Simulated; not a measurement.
System: Cd₄TeSe₃, space group I-42m (No. 121), 8 atoms in the cell.

```xyz
8
Lattice="-3.1518 3.1518 6.2950 3.1518 -3.1518 6.2950 3.1518 3.1518 -6.2950" Properties=species:S:1:pos:R:3 pbc="T T T"
Cd    1.5101    1.5101    4.6672
Cd    1.6417    1.6417   -1.6278
Cd   -1.5101    1.5101    7.9228
Cd    1.5101   -1.5101    7.9228
Te    0.0000    0.0000    0.0000
Se    0.0000    0.0000    6.2950
Se    0.0000    3.1518    3.1475
Se    3.1518    0.0000    3.1475
```

Method: DFT PBE, scalar-relativistic, plane waves, PAW, no spin polarisation, 8×8×8 k mesh, 420 eV cutoff, Gaussian smearing of 0.02 eV.

What will the band structure and density of states look like? The path is Γ–X–P–N–Γ–M–S|S0–Γ|X–R|G–M.

The material is gapped. The gap along this path is 0.47 eV and direct: both edges lie at Γ. The top valence band spans 0.7 eV and the lowest conduction band 2.7 eV. The direct gaps are 3.56 eV at M, 3.14 eV at P and 3.67 eV at N. By projected weight, the top eV of the valence band is Se 4p (55 %) and Te 5p (40 %).

The structure is an invented one, so it need not be a known or stable phase. Spin-orbit coupling is left out, which matters for Te.

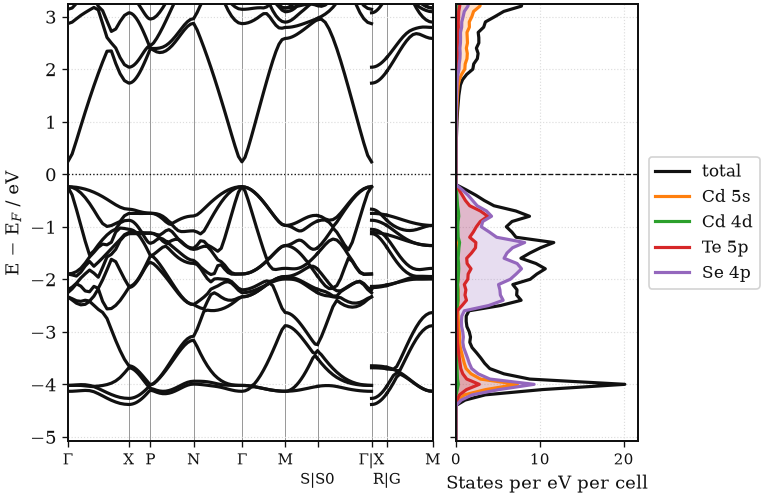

Band structure and density of states. Energies are counted from the Fermi level. The partial curves are projected on Löwdin-orthogonalised atomic shells.

Timing: the PBE single point behind this (8 atoms in its input) took 18 min on one thread of Intel Xeon at 2.5 GHz (Skylake/Cascade Lake), with a peak memory of 2.2 GiB. Launch command: `dft run input.yaml --threads 1 --pin off --max-ram 2560MiB --backend cpu --events-out ev --progress --plain --runs-dir out`. The host was shared with other jobs. The program was a development build.
